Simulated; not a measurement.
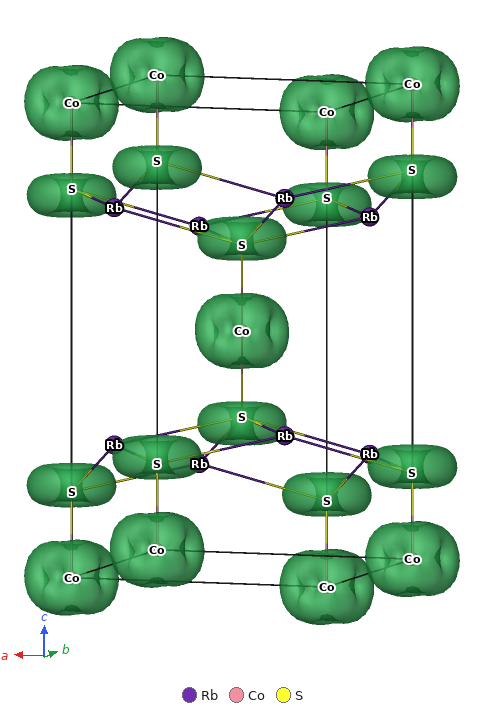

Figure. Rb2CoS2. Isosurface of the spin density (up minus down) at +0.04 e/Å³ (green), seen at an oblique angle. Sticks mark near contacts.

Space group I4/mmm; started from the ThCr2Si2_139 prototype, which need not be the ambient phase; spin-polarised.

All numbers below come from DFT PBE, scalar-relativistic, plane waves, PAW.

```cif
data_structure
_symmetry_space_group_name_H-M 'P 1'
_symmetry_Int_Tables_number 1
_cell_length_a 6.4981
_cell_length_b 6.4981
_cell_length_c 11.5259
_cell_angle_alpha 90.000
_cell_angle_beta 90.000
_cell_angle_gamma 90.000
_cell_volume 486.69
loop_
_atom_site_label
_atom_site_type_symbol
_atom_site_fract_x
_atom_site_fract_y
_atom_site_fract_z
_atom_site_occupancy
Rb1 Rb 0.50000 0.00000 0.25000 1
Rb2 Rb 0.00000 0.50000 0.75000 1
Rb3 Rb 0.00000 0.50000 0.25000 1
Rb4 Rb 0.50000 0.00000 0.75000 1
Co1 Co 0.00000 0.00000 0.00000 1
Co2 Co 0.50000 0.50000 0.50000 1
S1 S 0.00000 0.00000 0.81883 1
S2 S 0.50000 0.50000 0.31883 1
S3 S 0.00000 0.00000 0.18117 1
S4 S 0.50000 0.50000 0.68117 1
```

> Where is the spin, and how is it ordered?

The largest spin moments sit on Co: +2.2 μB (×2) in one cell of 10 atoms, with smaller moments on other sites: S (up to +0.15 μB): parallel main moments, as the calculation's own cell holds one site of this kind. The cell of the calculation (5 atoms) carries 3.0 μB of net spin moment.

The PBE cell relaxation behind this (5 atoms in its input) took 59 s (wall time) on one thread of Arm Neoverse V2, with a peak memory of 0.72 GiB. The command was `dft run input.yaml --threads 1 --pin off --max-ram 2560MiB --backend cpu --events-out ev --progress --plain --runs-dir out`. The host was shared with other jobs. The program was a development build.
